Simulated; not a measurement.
# The stack of Ga2SSe under 1T-SnS2, shifted by a third of the diagonal between two gates

Aim: screening and gap of the neutral stack of Ga2SSe under 1T-SnS2, shifted by a third of the diagonal between oppositely charged gates.

Method: plane-wave DFT, PBE-D3(BJ), built-in PAW.

### 1. Starting point

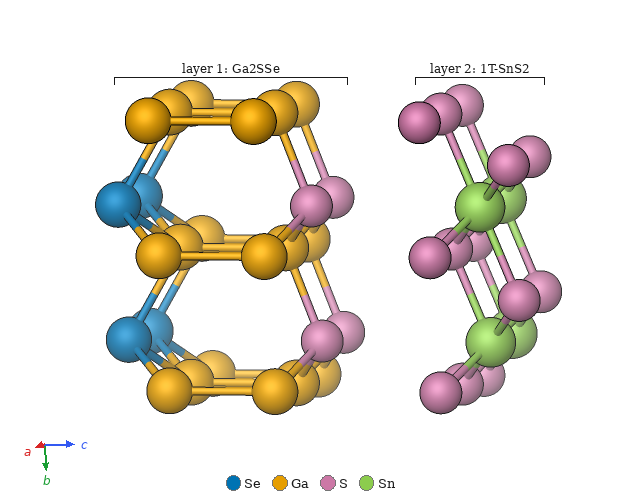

Start, viewed from the side, with the c axis across the page; selenium blue, gallium orange, sulfur pink, tin green. 2×2×1 cells are drawn. Bonds to atoms that aren't drawn are left out. Some periodic images of atoms are drawn too.

The cell holds 7 atoms: 1 Se, 2 Ga, 3 S and 1 Sn. Cell: a = 3.702 Å, b = 3.702 Å, c = 49.595 Å, α = 90.0°, β = 90.0°, γ = 120.0°. Regions: layer 1: Ga2SSe, 4 atoms (1 Se, 2 Ga and 1 S); layer 2: 1T-SnS2, 3 atoms (2 S and 1 Sn). Vacuum lies along c.

### 2. Relaxation

The starting cell is a guess, so the in-plane lattice and the atoms are relaxed first, with the slab cut off from its images along the normal.

Contents of input.yaml:

```yaml
crystal:
  lattice:
    - [3.7025, 0.0, 0.0]
    - [-1.85125, 3.2064590575, 0.0]
    - [0.0, 0.0, 49.5948421411]
  atoms:
    - { symbol: Se, position: [0.3333333333, 0.6666666667, 0.40629225] }
    - { symbol: Ga, position: [0.0, 0.0, 0.4303773716] }
    - { symbol: Ga, position: [0.0, 0.0, 0.479576036] }
    - { symbol: S, position: [0.3333333333, 0.6666666667, 0.4966176771] }
    - { symbol: S, position: [0.0, 0.0, 0.5571078383] }
    - { symbol: Sn, position: [0.3333333333, 0.6666666667, 0.5754077942] }
    - { symbol: S, position: [0.6666666667, 0.3333333333, 0.59370775] }
  periodic: [true, true, false]
kpoints:
  mp_grid: { grid: [12, 12, 1] }
hamiltonian:
  xc: pbe
  dispersion: d3bj
scf:
  occupations: { method: fermi_dirac, width: 0.05 }
  convergence: { dr2_threshold: 1.0e-09 }
relax:
  f_tol: 0.004
  max_steps: 90
  cell: {}
output:
  write_potential: true
  write_density: true
  volumetric_format: npy
```

Run with:

```console
> dft run input.yaml --threads 4 --pin off --max-ram 6144MiB --backend cpu --events-out ev --progress --plain --runs-dir out
```

Numbers of over 12 decimals in the logs are rounded to 6 here.

What it wrote:

```text
Warning: relax.cell: scf.convergence.dr2_threshold = 1e-9 eV is looser than the 1.88024992757e-10 eV advised for a relaxation that steers and ends on the stress (1e-10 eV for each atom of the cell: 7, times the square of relax.cell.stress_2d_tol = 0.05 N/m over 19.3 Å (the atoms' height at the walk's start and 5 Å past either face), 2.591e-2 GPa, over a crystal's default 0.05). What an SCF threshold leaves in a stress goes as its square root, and in the free energy as the threshold itself, and one threshold admits the most on a small cell: [figures from the program's tests cut] Set scf.convergence.dr2_threshold to 1.88024992757e-10 eV or tighter. [rest of the remark cut]
Engine: dft, aarch64-unknown-linux-gnu
Pseudopotentials: kind: paw
Pseudopotential: Se, paw, valence charge 16, recommended cutoff 420 eV (normal), Se.paw
Pseudopotential: Ga, paw, valence charge 13, recommended cutoff 420 eV (normal), Ga.paw
Pseudopotential: S, paw, valence charge 6, recommended cutoff 420 eV (normal), S.paw
Pseudopotential: Sn, paw, valence charge 14, recommended cutoff 420 eV (normal), Sn.paw
Functional definition: PBE
  parameter kappa = 0.804
  parameter beta = 0.066725
  exchange = pbe_x(kappa = kappa, mu = beta*pi^2/3)
  correlation = pbe_c(beta = beta)
Crystal: 7 atoms, lattice volume = 588.786 Å³
Basis set: ecut = 420 eV, 11577 PW (Γ), exchange–correlation on 50×50×720 points (8 copies of the dense FFT grid, shifted against one another)
Bands: 45, of which v1, the nominal top of the filled ones, is band 37 counted from 1 (36 counted from 0)
Symmetry: 6 space group operations
Space group: P3m1 (ITA 156), of the structure as read, at distance tolerance 8.4e-5 Å
k-points: 19 of 144 (time reversal used)
Non-local potential: Se, projectors of the file, l = 0: 2, l = 1: 2, l = 2: 3, l = 3: 1
Non-local potential: Ga, projectors of the file, l = 0: 2, l = 1: 2, l = 2: 3, l = 3: 1
Non-local potential: S, projectors of the file, l = 0: 2, l = 1: 2, l = 2: 2
Non-local potential: Sn, projectors of the file, l = 0: 2, l = 1: 2, l = 2: 2, l = 3: 2
PAW form: soft (Blöchl's): semilocal exchange-correlation on the pseudo side does not see the compensation charge
PAW one-centre angular grid: Se, 590 points (default); XC on 64 Gauss nodes
PAW one-centre angular grid: Ga, 590 points (default); XC on 64 Gauss nodes
PAW one-centre angular grid: S, 110 points (default); XC on 64 Gauss nodes
PAW one-centre angular grid: Sn, 590 points (default); XC on 64 Gauss nodes
Initial density: superposition of atomic densities (neutral atoms: chi_scale 0, normalization atom), corrected by the library's trained network
Initial wavefunctions: pseudopotential atomic-orbital guess
Functional: x = pbe(κ = 0.804, μ = 0.219515), c = pbe(β = 0.066725)
SCF iter   1: F=—  HF=-21767.268284 eV  |F-HF|=—  |Δ(HF+E_count)|=         —  Δρ=1.67e-3  dr2=4.15e-2  ethr=1.77e-3  ⟨swp⟩=18.6  Hψ=6307  notcnv=0  defer=11
preconditioner: auto → Resta (q_TF=auto, 1.931 Å⁻¹)  ε∞=1.6  [insulator: Δε(μ)=1.457 eV  Ē_g=15.250 eV  σ=0.050 eV  W_gap=1.00  n_scr=30 (ndim 8)  ℏωp=12.2 eV  f_vac=0.738  D(μ)=0.00/eV (n_scr^D=0)  ε∞_Penn≈1.6  vacuum switching on, ρ_ref=1.7e-2 e/Å³]
SCF iter   2: F=—  HF=-21767.255667 eV  |F-HF|=—  |Δ(HF+E_count)|=   1.26e-2  Δρ=8.24e-4  dr2=1.29e-2  ethr=5.61e-5  ⟨swp⟩=3.9  Hψ=2104  notcnv=0  defer=45
SCF iter   3: F=—  HF=-21767.254513 eV  |F-HF|=—  |Δ(HF+E_count)|=   1.15e-3  Δρ=4.95e-4  dr2=6.87e-3  ethr=1.74e-5  ⟨swp⟩=3.4  Hψ=1591  notcnv=0  defer=45
SCF iter   4: F=—  HF=-21767.254087 eV  |F-HF|=—  |Δ(HF+E_count)|=   4.25e-4  Δρ=2.30e-4  dr2=1.46e-3  ethr=9.29e-6  ⟨swp⟩=2.8  Hψ=1108  notcnv=0  defer=45
SCF iter   5: F=—  HF=-21767.254042 eV  |F-HF|=—  |Δ(HF+E_count)|=   4.50e-5  Δρ=1.30e-4  dr2=1.47e-4  ethr=1.97e-6  ⟨swp⟩=2.9  Hψ=1307  notcnv=0  defer=45
SCF iter   6: F=—  HF=-21767.254107 eV  |F-HF|=—  |Δ(HF+E_count)|=   6.45e-5  Δρ=6.75e-5  dr2=3.48e-5  ethr=1.99e-7  ⟨swp⟩=3.2  Hψ=1739  notcnv=0  defer=45
SCF iter   7: F=—  HF=-21767.254097 eV  |F-HF|=—  |Δ(HF+E_count)|=   1.03e-5  Δρ=2.61e-5  dr2=3.62e-6  ethr=4.70e-8  ⟨swp⟩=2.7  Hψ=1322  notcnv=0  defer=45
SCF iter   8: F=—  HF=-21767.254125 eV  |F-HF|=—  |Δ(HF+E_count)|=   2.88e-5  Δρ=7.80e-6  dr2=2.62e-7  ethr=4.89e-9  ⟨swp⟩=3.1  Hψ=1679  notcnv=0  defer=45
SCF iter   9: F=—  HF=-21767.254126 eV  |F-HF|=—  |Δ(HF+E_count)|=   1.54e-7  Δρ=2.81e-6  dr2=3.62e-8  ethr=3.54e-10  ⟨swp⟩=3.0  Hψ=1790  notcnv=0  defer=45
SCF iter  10: F=—  HF=-21767.254126 eV  |F-HF|=—  |Δ(HF+E_count)|=   8.56e-8  Δρ=9.36e-7  dr2=5.22e-9  ethr=4.89e-11  ⟨swp⟩=2.9  Hψ=1731  notcnv=0  defer=45
SCF iter  11: F=-21767.254126 eV  HF=-21767.254126 eV  |F-HF|=1.92e-9  |Δ(HF+E_count)|=   9.78e-9  Δρ=3.27e-7  dr2=5.38e-10  ethr=1.35e-12  ⟨swp⟩=13.4  Hψ=7408  notcnv=0
SCF 1 converged in 11 iterations: F = -21767.254126 eV  dr2 = 5.38e-10
  greatest PAW one-centre occupation: 1.000 electrons in one spin orbital (limit 2), on the Se atom at site 0 (counted from 0), in its partial waves of l = 2
relax step   1: F+E_penalty+E_count = -21767.25412574 eV  Δ(F+E_penalty+E_count) = +0.000e0 eV  max|allowed force component| = 6.074e0 eV/Å  Δτ_max = 0.0000 Å  P = +26.256 N/m  Ω = 588.786 Å³  fix = [c, alpha, beta]  reactions: c +0.000 N/m  (11 SCF iters, accepted)
Crystal: 7 atoms, lattice volume = 598.530 Å³
Basis set: ecut = 420 eV, 11721 PW (Γ), exchange–correlation on 50×50×720 points (8 copies of the dense FFT grid, shifted against one another)
Initial density: handed on by an earlier stage of this run
Initial wavefunctions: those handed on with the density
iter 1 solved again at ethr=2.38e-4 eV; its pass at ethr=3.10e-3 eV (dr2=1.76e-1 eV) is discarded
SCF iter   1: F=—  HF=-21769.455523 eV  |F-HF|=—  |Δ(HF+E_count)|=         —  Δρ=4.20e-3  dr2=1.74e-1  ethr=2.38e-4  ⟨swp⟩=4.2  Hψ=5845  notcnv=0
preconditioner: auto → Resta (q_TF=auto, 1.926 Å⁻¹)  ε∞=1.7  [insulator: Δε(μ)=1.130 eV  Ē_g=15.023 eV  σ=0.050 eV  W_gap=1.00  n_scr=30 (ndim 8)  ℏωp=12.1 eV  f_vac=0.735  D(μ)=0.00/eV (n_scr^D=0)  ε∞_Penn≈1.7  vacuum switching on, ρ_ref=1.6e-2 e/Å³]
SCF iter   2: F=—  HF=-21769.415857 eV  |F-HF|=—  |Δ(HF+E_count)|=   3.97e-2  Δρ=1.95e-3  dr2=2.50e-2  ethr=2.35e-4  ⟨swp⟩=4.8  Hψ=1824  notcnv=0  defer=4
SCF iter   3: F=—  HF=-21769.417734 eV  |F-HF|=—  |Δ(HF+E_count)|=   1.88e-3  Δρ=1.16e-3  dr2=4.24e-2  ethr=3.38e-5  ⟨swp⟩=4.1  Hψ=1559  notcnv=0  defer=35
SCF iter   4: F=—  HF=-21769.413437 eV  |F-HF|=—  |Δ(HF+E_count)|=   4.30e-3  Δρ=7.72e-4  dr2=3.47e-3  ethr=3.38e-5  ⟨swp⟩=3.1  Hψ=1108  notcnv=0  defer=35
[...]
relax step   5: F+E_penalty+E_count = -21770.82897933 eV  Δ(F+E_penalty+E_count) = -9.174e-2 eV  max|allowed force component| = 1.275e-1 eV/Å  Δτ_max = 0.1946 Å  P = -0.861 N/m  Ω = 590.617 Å³  energy of the carried Pulay correction = -1.845e-4 eV  fix = [c, alpha, beta]  reactions: c -0.000 N/m  (13 SCF iters, accepted)
[...]
relax step   6: F+E_penalty+E_count = -21770.85626967 eV  Δ(F+E_penalty+E_count) = -2.729e-2 eV  max|allowed force component| = 1.852e-1 eV/Å  Δτ_max = 0.1402 Å  P = -0.461 N/m  Ω = 582.045 Å³  energy of the carried Pulay correction = +6.843e-4 eV  fix = [c, alpha, beta]  reactions: c -0.000 N/m  (13 SCF iters, accepted)
[...]
relax step   7: F+E_penalty+E_count = -21770.86410379 eV  Δ(F+E_penalty+E_count) = -7.834e-3 eV  max|allowed force component| = 4.945e-2 eV/Å  Δτ_max = 0.0851 Å  P = -0.022 N/m  Ω = 580.817 Å³  energy of the carried Pulay correction = +8.098e-4 eV  fix = [c, alpha, beta]  reactions: c -0.000 N/m  (11 SCF iters, accepted)
[...]
relax step   8: F+E_penalty+E_count = -21770.86448122 eV  Δ(F+E_penalty+E_count) = -3.774e-4 eV  max|allowed force component| = 2.488e-2 eV/Å  Δτ_max = 0.0132 Å  P = -0.025 N/m  Ω = 580.384 Å³  energy of the carried Pulay correction = +8.541e-4 eV  fix = [c, alpha, beta]  reactions: c -0.000 N/m  (9 SCF iters, accepted)
[...]
relax step   9: F+E_penalty+E_count = -21770.86455425 eV  Δ(F+E_penalty+E_count) = -7.303e-5 eV  max|allowed force component| = 1.894e-3 eV/Å  Δτ_max = 0.0037 Å  P = +0.015 N/m  Ω = 580.068 Å³  energy of the carried Pulay correction = +8.865e-4 eV  fix = [c, alpha, beta]  reactions: c +0.000 N/m  (8 SCF iters, accepted)
Initial wavefunctions: pseudopotential atomic-orbital guess (no wavefunctions were taken with the density)
iter 1 solved again at ethr=2.42e-7 eV; its pass at ethr=3.10e-3 eV (dr2=1.79e-4 eV) is discarded
SCF iter   1: F=—  HF=-21770.864028 eV  |F-HF|=—  |Δ(HF+E_count)|=         —  Δρ=8.15e-6  dr2=1.16e-7  ethr=2.42e-7  ⟨swp⟩=6.3  Hψ=9184  notcnv=0
eigensolver tolerance schedule: the retry pair's looser diagonalisation over-reported the residual by 1544.87 of it (diagonalisation noise at 0.14 of the residual, at the tolerance the schedule requests for it); recorded, not acted on — ethr = c·dr2/N_el stays at c = 1.0e-1
preconditioner: auto → Resta (q_TF=auto, 1.936 Å⁻¹)  ε∞=1.7  [insulator: Δε(μ)=0.881 eV  Ē_g=14.776 eV  σ=0.050 eV  W_gap=1.00  n_scr=30 (ndim 8)  ℏωp=12.3 eV  f_vac=0.712  D(μ)=0.00/eV (n_scr^D=0)  ε∞_Penn≈1.7  vacuum switching on, ρ_ref=1.6e-2 e/Å³]
SCF iter   2: F=—  HF=-21770.864032 eV  |F-HF|=—  |Δ(HF+E_count)|=   3.97e-6  Δρ=5.68e-6  dr2=9.30e-8  ethr=1.56e-10  ⟨swp⟩=4.5  Hψ=2553  notcnv=0
SCF iter   3: F=—  HF=-21770.864032 eV  |F-HF|=—  |Δ(HF+E_count)|=   6.43e-8  Δρ=2.32e-6  dr2=2.55e-7  ethr=1.26e-10  ⟨swp⟩=2.1  Hψ=1371  notcnv=0
SCF iter   4: F=—  HF=-21770.864032 eV  |F-HF|=—  |Δ(HF+E_count)|=   2.47e-8  Δρ=1.13e-6  dr2=4.42e-8  ethr=1.26e-10  ⟨swp⟩=3.4  Hψ=1419  notcnv=0
SCF iter   5: F=—  HF=-21770.864032 eV  |F-HF|=—  |Δ(HF+E_count)|=   4.23e-9  Δρ=3.30e-7  dr2=1.19e-9  ethr=5.97e-11  ⟨swp⟩=1.9  Hψ=1113  notcnv=0
SCF iter   6: F=-21770.864032 eV  HF=-21770.864032 eV  |F-HF|=6.48e-10  |Δ(HF+E_count)|=  2.47e-10  Δρ=1.22e-7  dr2=3.11e-10  ethr=1.35e-12  ⟨swp⟩=15.7  Hψ=7127  notcnv=0
SCF 10 converged in 6 iterations: F = -21770.864032 eV  dr2 = 3.11e-10
relax step  10: F+E_penalty+E_count = -21770.86403202 eV  Δ(F+E_penalty+E_count) = +5.222e-4 eV  max|allowed force component| = 1.935e-3 eV/Å  Δτ_max = 0.0000 Å  P = -0.019 N/m  Ω = 580.068 Å³  fix = [c, alpha, beta]  reactions: c -0.000 N/m  stress off target by 1.88e-2 N/m on what of the cell is left free  SCF on the basis re-selected at this cell (its energy is not comparable with the rows above)  (6 SCF iters)
basis re-selected at this cell: Δ(F+E_penalty+E_count) = +5.222e-4 eV, ΔP = -0.033 N/m vs the last step (what re-selecting the basis moved, of the pressure what is left beyond the Pulay correction that the steps carried, after the strain that the cell walked since its last selection, with what the two solves' SCF thresholds leave and, on support functions, any second-order correction that the steps lacked; it is no m [...]
WARN: The output density's exchange-correlation potential varies sharply where the density is thin. Do not read a vacuum level from v_tot or v_xc, or from such a field of the output density. On a cell that repeats whose density bears no net charge and no dipole along the vacuum's axis use v_es (v_loc + v_h of the components); under efield.dipole_correction with no amplitude use v_es + v_field, which holds any externa [...]
SCF converged after 6 iterations
Free energy (F): -21770.864032 eV
Harris-Foulkes:  -21770.864032 eV  (|F-HF|=6.48e-10)
Internal energy: -21770.864016 eV  (E = F + TS)
E sigma→0 (E₀):  -21770.864024 eV
Entropy (-TS):   -0.000016 eV (-0.002 meV/atom)
Fermi energy:    -5.477082 eV
--- Per-component energies (eV) ---
  E_band       = -1585.352023
  E_kinetic    = 856.019647
  E_local      = -348103.301184  (includes V_loc(G=0)·N_el)
  E_nonlocal   = 309.538389
  E_hartree    = 173452.697729
  E_xc         = -913.488744
  E_vxc        = -569.295640  (∫ρ·V_xc dr)
  E_paw        = -11832.703848  (= ΣΔE_a)
  E_vpaw       = -983.706859  (= ΣTr[D̂ρ^β])
  E_aug_tail   = -0.000783  (compensation charges beyond the density's cutoff)
  E_ewald      = 164462.185590
  E_disp       = -1.810813  (pairwise vdW)
  E_smearing   = -0.000016  (= −TS)
  E_closure    = 0.000000  (closes the sum)
  Σ components = -21770.864032   (vs F -21770.864032, Δ=0.00e0)
--- Forces (eV/Å), atoms counted from 1 ---
  atom   1  Se     0.00000000     0.00000000    -0.00193576
  atom   2  Ga     0.00000000    -0.00000000     0.00135375
  atom   3  Ga     0.00000000    -0.00000000     0.00075554
  atom   4  S      0.00000000     0.00000000    -0.00122879
  atom   5  S      0.00000000    -0.00000000     0.00057034
  atom   6  Sn     0.00000000     0.00000000     0.00007666
  atom   7  S      0.00000000     0.00000000     0.00040485
  max |Σ_I F_I| component: 3.41e-6 eV/Å
--- 2D stress c σ (N/m, compression-positive) ---
       -0.018827      -0.000000      -0.000000
       -0.000000      -0.018827      -0.000000
       -0.000000      -0.000000      -0.000000
  P = ½ c Tr σ = -0.0188 N/m
--- Band table (eV; the first three rows and the last of 19) ---
  k-point 0: bands = [... 33 lower, -6.7428, -6.1525, -6.1525, -6.0627, -4.2143, -3.6115, -2.8279, -2.6131, ... 4 higher]
  k-point 1: bands = [... 33 lower, -6.7601, -6.6721, -6.2752, -5.9751, -3.9002, -3.2830, -2.4270, -2.1862, ... 4 higher]
  k-point 2: bands = [... 33 lower, -7.2319, -6.6517, -6.5766, -5.9806, -3.7036, -2.8302, -2.3501, -1.8922, ... 4 higher]
  k-point 18: bands = [... 33 lower, -7.6551, -7.5353, -7.2690, -7.1744, -3.9382, -3.4253, -2.4418, -1.2224, ... 4 higher]
  the weakly bound empty levels are not read free of the cell's end (no_gap_told)
--- Relaxed structure (9 steps of the walk, 9 accepted, 1 SCFs on fresh bases) ---
  F+E_penalty+E_count = -21770.86403202 eV   max|allowed force component| = 1.935e-3 eV/Å   (the final SCF, on the basis selected at the relaxed cell)
  cell:  # Å, volume = 580.0679 Å³
    - [3.674987, -1.0181708108977397e-18, 0]
    - [-1.837494, 3.182632, 0]
    - [0, 0, 49.5948421411]
  atoms:
    - { symbol: Se, position: [0.333333, 0.666667, 0.398403] }
    - { symbol: Ga, position: [8.901049921904283e-18, -1.3216940769962574e-17, 0.423086] }
    - { symbol: Ga, position: [8.84142914604026e-18, -1.3216940769962576e-17, 0.472405] }
    - { symbol: S, position: [0.333333, 0.666667, 0.493511] }
    - { symbol: S, position: [6.7817141818505786e-18, -1.3216940769962412e-17, 0.554092] }
    - { symbol: Sn, position: [0.333333, 0.666667, 0.583885] }
    - { symbol: S, position: [0.666667, 0.333333, 0.613704] }
```

Run time: 5 min. Hardware: 4 threads of Arm Neoverse N1, shared host; peak memory 1.2 GiB; 20 min of CPU time.

Relaxation path:

```
step  energy less that of the first step (eV)  largest force component (eV/Å)  volume (Å³)
   1                                   0.0000                          6.0742       588.79
   2                                  -2.1594                          3.7603       598.53
   3                                  -3.1810                          1.8012       598.66
   4                                  -3.4831                          0.4256       593.78
   5                                  -3.5749                          0.1275       590.62
   6                                  -3.6021                          0.1852       582.04
   7                                  -3.6100                          0.0495       580.82
   8                                  -3.6104                          0.0249       580.38
   9                                  -3.6104                          0.0019       580.07
 10*                                  -3.6099                          0.0019       580.07
```

Relaxation steps marked * repeat the geometry before them on a plane-wave basis chosen anew for their cell, so energy and pressure can jump there.

The run keeps the 6 symmetry operations that it works with, so distortions that break them were not tested.

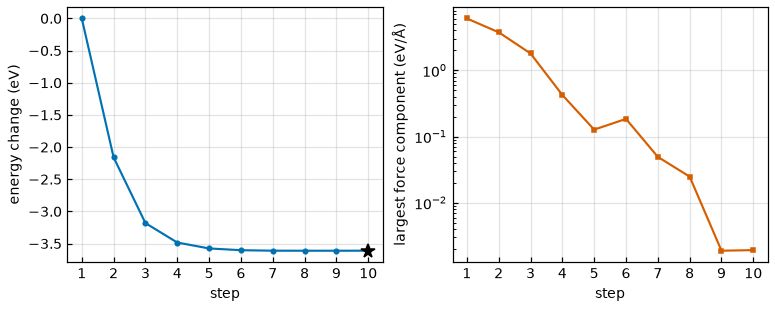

Energy and largest force along the relaxation. Stars mark steps on a basis chosen anew.

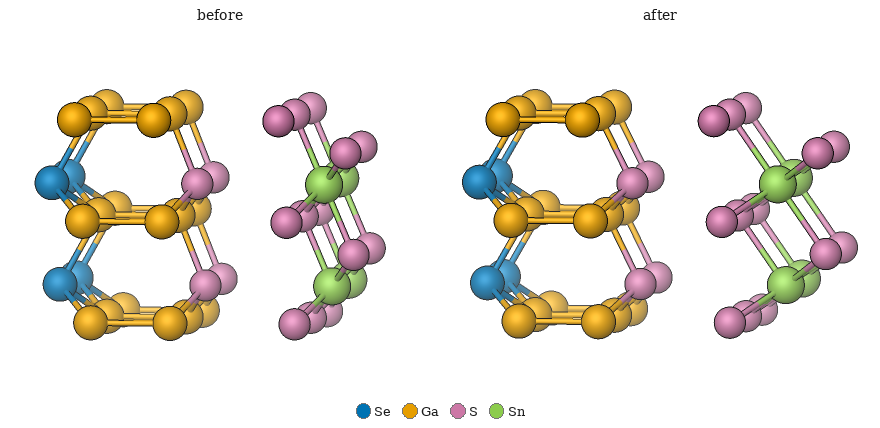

Before and after, at one scale. Bonds to atoms that aren't drawn are left out.

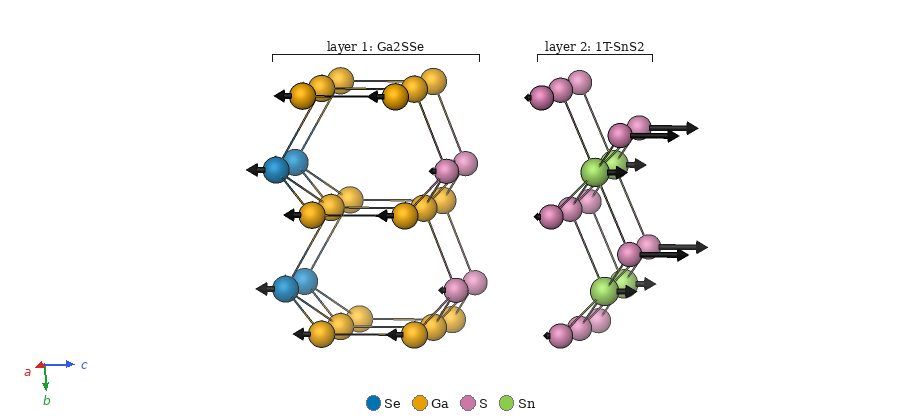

Displacements in the relaxation, exaggerated, measured against the changing cell; the longest in the cell stands for 0.99 Å. Bonds to atoms that aren't drawn are left out. 2×2×1 cells are drawn. Some periodic images of atoms are drawn too.

| cell as run | before | after | change |
| --- | --- | --- | --- |
| a (Å) | 3.702 | 3.675 | -0.7 % |
| b (Å) | 3.702 | 3.675 | -0.7 % |

The atoms that moved most (Å, along periodic axes as changes of fractional coordinates times the final cell, across vacuum about the mean position):

```
atom     dx     dy      dz  length
  S7  0.000  0.000   0.992   0.992
 Sn6  0.000  0.000   0.420   0.420
 Se1  0.000  0.000  -0.391   0.391
 Ga2  0.000  0.000  -0.362   0.362
 Ga3  0.000  0.000  -0.356   0.356
  S4  0.000  0.000  -0.154   0.154
  S5  0.000  0.000  -0.150   0.150
```

The lattice constant a goes from 3.702 to 3.675 Å.

[end of part 1 of 3]

[Logs are printed without paths, hosts, clocks, repeated set-up lines and the standing remarks that a program may print on its own settings, such as how far it seeks lower states.]

[Hosts, paths, dates, database ids (printed as entryN), source tags and the programs' standing remarks are cut or masked in the printed files.]

[Maps of the electrostatic potential energy from the program leave out the sawtooth potential of an applied field or a dipole correction, so their vacuum need not be flat; planar profiles and work functions include it.]
